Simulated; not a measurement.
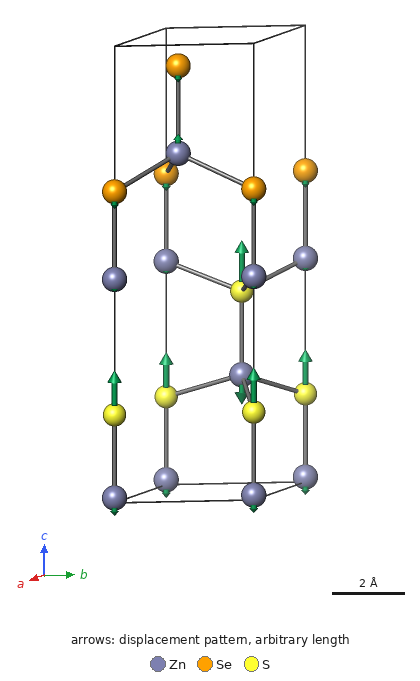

One vibrational mode of crystalline Zn$_{2}$SeS (a generated structure) at the zone centre. The green arrows give the relative displacements of the atoms. Style: ball-and-stick. Shown: the cell of the calculation, slightly off an axis.

Level of theory: DFT PBE, scalar-relativistic, plane waves, PAW.

Input
```yaml
crystal:
  lattice:
    - [3.9486521264, -2.89e-08, 0.0]
    - [-1.9743260382, 3.4196330667, 0.0]
    - [0.0, 0.0, 12.9361388008]
  atoms:
    - { symbol: Zn, position: [0.0, 0.0, 0.0108859443] }
    - { symbol: Zn, position: [0.0, 0.0, 0.489548088] }
    - { symbol: Zn, position: [0.3333333333, 0.6666666667, 0.2501106745] }
    - { symbol: Zn, position: [0.6666666667, 0.3333333333, 0.750236055] }
    - { symbol: Se, position: [0.0, 0.0, 0.6814186201] }
    - { symbol: Se, position: [0.6666666667, 0.3333333333, 0.9418008271] }
    - { symbol: S, position: [0.0, 0.0, 0.1928498487] }
    - { symbol: S, position: [0.3333333333, 0.6666666667, 0.4331499422] }
basis:
  ecutwfc: 420
kpoints:
  mp_grid: { grid: [12, 12, 2] }
hamiltonian:
  xc: pbe
scf:
  occupations: { method: fixed }
output:
  eigenvalues: true
phonons:
  method: dfpt
  dielectric: true
  rigid_motions: translations
  eigenvectors: true
  qmesh: [2, 2, 1]
  temperatures: { t_max: 1000, t_step: 100 }
  qpath:
    path:
      - [[0.0, 0.0, 0.0], [0.5, 0.0, 0.0], [0.33333333, 0.33333333, 0.0], [0.0, 0.0, 0.0], [0.0, 0.0, 0.5], [0.5, 0.0, 0.5], [0.33333333, 0.33333333, 0.5], [0.0, 0.0, 0.5]]
      - [[0.5, 0.0, 0.5], [0.5, 0.0, 0.0]]
      - [[0.33333333, 0.33333333, 0.5], [0.33333333, 0.33333333, 0.0]]
    npoints: 8
```

Launched with:
```bash
dft run input.yaml --threads 4 --pin off --max-ram 8192MiB --backend cpu --events-out ev --progress --plain --runs-dir out
```

Frequencies are those without the non-analytic (LO–TO) term.

Give the symmetry, activity and frequency of this mode.

This is the A₁ mode at 288 cm⁻¹, optical level 13 of 14, counted from below, infrared- and Raman-active by symmetry. All motion is along c; it stretches short S–Zn bonds (2.37 Å); the kinetic energy is shared as S 68 %, Zn 26 %, Se 6 %. Its infrared intensity is 6.3 (D/Å)²/amu.

The PBE phonon run behind this took 26 min on 4 threads of AMD EPYC 7R43 (Zen 3), with a peak memory of 3.6 GiB. The host was shared, so the time is rough. The program was a development build.
